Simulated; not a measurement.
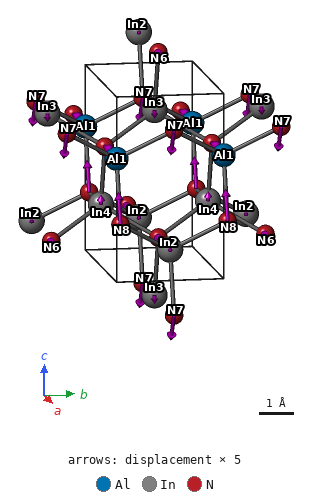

This is a relaxation of crystalline AlIn$_{3}$N$_{4}$ (a generated structure, set up in Pm). The starting structure is drawn; purple arrows show the displacements (the part carried along by the change of the cell is left out), magnified 5 times.

A ball-and-stick model of the cell of the calculation, seen slightly off an axis.

Theory: DFT, PBE, plane waves, PAW.

Input file:
```yaml
crystal:
  lattice:
    - [5.2274218897, 0.0, 0.0]
    - [0.0, 3.2011156704, 0.0]
    - [0.0, 0.0, 5.544494982]
  atoms:
    - { symbol: Al, position: [0.0, 0.0, 0.6666666667] }
    - { symbol: In, position: [0.0, 0.5, 0.1666666667] }
    - { symbol: In, position: [0.5, 0.5, 0.8333333333] }
    - { symbol: In, position: [0.5, 0.0, 0.3333333333] }
    - { symbol: "N", position: [0.625, 0.0, 0.6666666667] }
    - { symbol: "N", position: [0.625, 0.5, 0.1666666667] }
    - { symbol: "N", position: [0.125, 0.5, 0.8333333333] }
    - { symbol: "N", position: [0.125, 0.0, 0.3333333333] }
kpoints:
  mp_grid: { grid: [4, 8, 4] }
hamiltonian:
  xc: pbe
scf:
  occupations: { method: fermi_dirac, width: 0.02 }
relax:
  f_tol: 0.005
  cell: {}
output:
  write_density: true
  write_potential: true
  elf: true
  volumetric_format: npy
```

Launched with:
```bash
dft run input.yaml --threads 4 --pin off --max-ram 6451MiB --backend cpu --events-out ev --progress --plain --runs-dir out
```

Describe the change and its energy.

The largest moves relative to the cell, 0.20 Å, are those of N5 and N7. N7 goes along [−2 0 −3]. By element the largest moves are N 0.20 Å, In 0.06 Å, Al 0.01 Å. The drawn cell changes as follows: a 5.227 → 5.608 Å (+7.3 %), b 3.201 → 3.448 Å (+7.7 %), c 5.544 → 6.019 Å (+8.6 %), β 90.0° → 90.2°; the volume changes by +25.4 %. Near-neighbour distances that change, for instance: In2–N7 1.960 → 2.245 Å, In3–N7 1.960 → 2.223 Å, In2–N8 1.960 → 2.185 Å, In4–N8 1.960 → 2.182 Å. Bond angles that change, for instance: Al1–N7–Al1 109.5° → 118.5°, N7–Al1–N7 109.5° → 118.5°, N7–In2–N8 109.5° → 117.1°. The space group stays Pm (No. 6). The energy falls by 587 meV per atom in 8 accepted moves (10 points after the start). The largest force component goes from 4.7 to 0.0012 eV/Å. Pressure: 58.31 GPa at the start and 0.01 GPa at the end. At 2 points the geometry stayed and the basis and grid were re-selected for the new cell (energy shift of 19.1 meV per atom at most each time). The run took 24 s on 4 threads of Intel(R) Xeon(R) 6975P-C (Granite Rapids), with other jobs on the host, peak memory 0.6 GiB.
